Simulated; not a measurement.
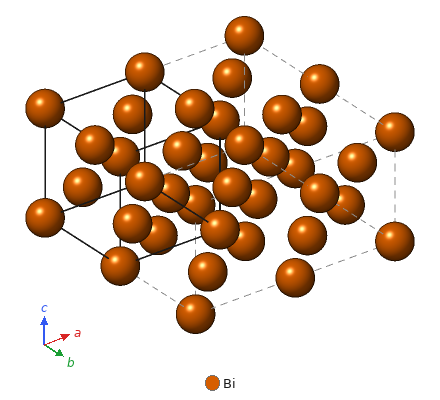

Bi (Fm-3m, No. 225): the geometry given to an electronic-structure calculation, possibly off equilibrium; the starting structure was generated, so it need not be a known form of this composition.

```
Bi
1.0
     5.00785    0.00000    0.00000
     0.00000    5.00785    0.00000
     0.00000    0.00000    5.00785
Bi
4
Direct
  0.00000 0.00000 0.00000
  0.00000 0.50000 0.50000
  0.50000 0.00000 0.50000
  0.50000 0.50000 0.00000
```

> What will a Z-contrast image along [111] show? Simulation: incoherent imaging, intensity Z^1.7 per atom, probe width 1.22 Å, thin sample. The probe carries 25 % of its weight in a tail 2.5 times as wide. Shot noise was added.

The columns repeat on a hexagonal net with a repeat of 2.04 Å (plane group p6mm). All columns are alike (Bi). The shortest distance between visible columns is 2.04 Å in projection. Along the beam the structure repeats every 8.67 Å (by the cell; the image doesn't show it).

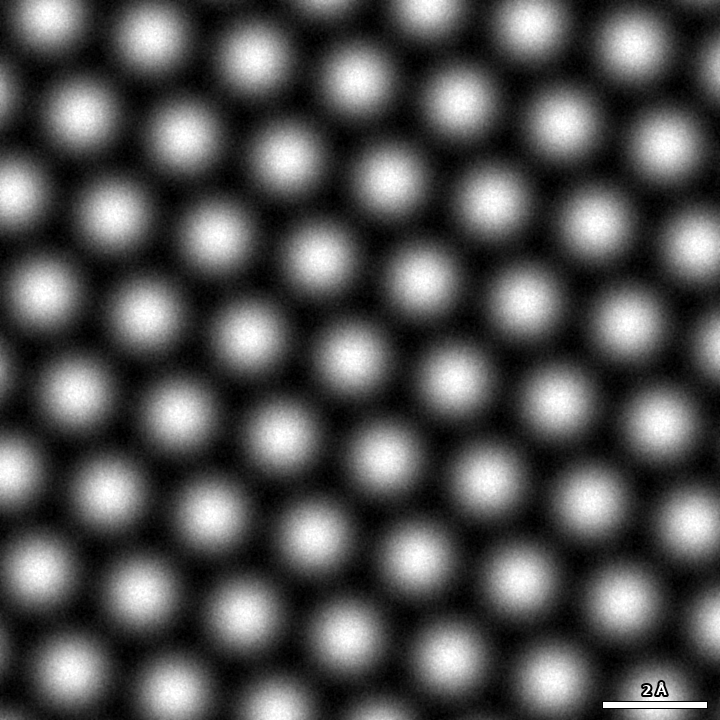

The simulated image.

The run behind this took 9.8 s of wall time on one thread of Intel Xeon Platinum 8259CL (Skylake/Cascade Lake). Command: `dft run input.yaml --threads 1 --pin off --max-ram 3584MiB --backend cpu --events-out ev --progress --plain --runs-dir out`. The host was shared with other jobs. The program was a development build.
